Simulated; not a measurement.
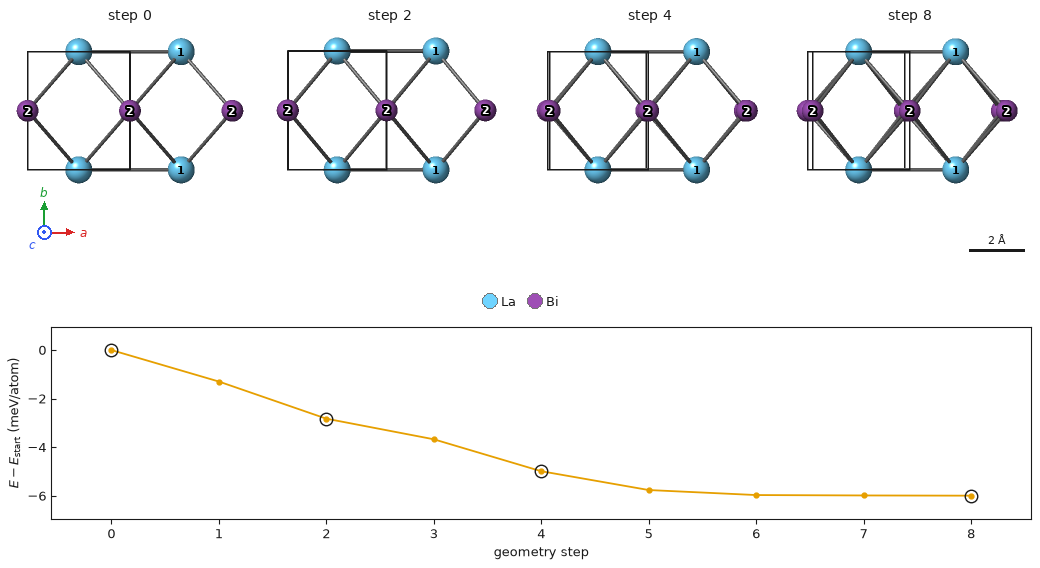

Frames of a relaxation of crystalline LaBi (a generated structure, set up in P2/m), marked on the history of the run. Style: ball-and-stick. Shown: the cell of the calculation, repeated 2 × 1 × 1 with one cell outlined, along the c axis.

The calculation used DFT PBE, scalar-relativistic, plane waves, PAW. Settings: plane-wave cutoff 420 eV; k-point mesh 16 × 14 × 14; occupations gaussian; smearing width 0.1 eV; no spin polarisation; cell and atoms relaxed; force threshold 0.01 eV/Å; at most 80 steps.

What happens along the run?

The run was cut off at its time limit before it had confirmed the relaxation, so the last structure need not be the relaxed one. No atom moves by more than 0.005 Å relative to the cell. Cell: a 3.781 → 3.567 Å (−5.7 %), b 4.307 → 4.303 Å (−0.1 %), c 4.158 → 4.278 Å (+2.9 %), β 99.3° → 95.0°. Volume −2.1 %. Some distances before and after: La1–La1 3.781 → 3.567 Å, La1–Bi2 3.716 → 3.613 Å, La1–Bi2 (another image) 3.355 → 3.424 Å. The space group stays P2/m (No. 10). The energy falls by 6.0 meV per atom in 8 geometry steps. All forces vanish by symmetry, so only the cell relaxes. Pressure: −0.08 GPa at the start and 0.01 GPa at the end. The run took 9.8 min on 1 thread of Arm Neoverse V2 (shared host), peak memory 1.1 GiB. From step 0 to 2: volume −0.5 %, energy −2.8 meV per atom. From step 2 to 4: volume −0.8 %, energy −2.2 meV per atom. From step 4 to 8: volume −0.8 %, energy −1.0 meV per atom.
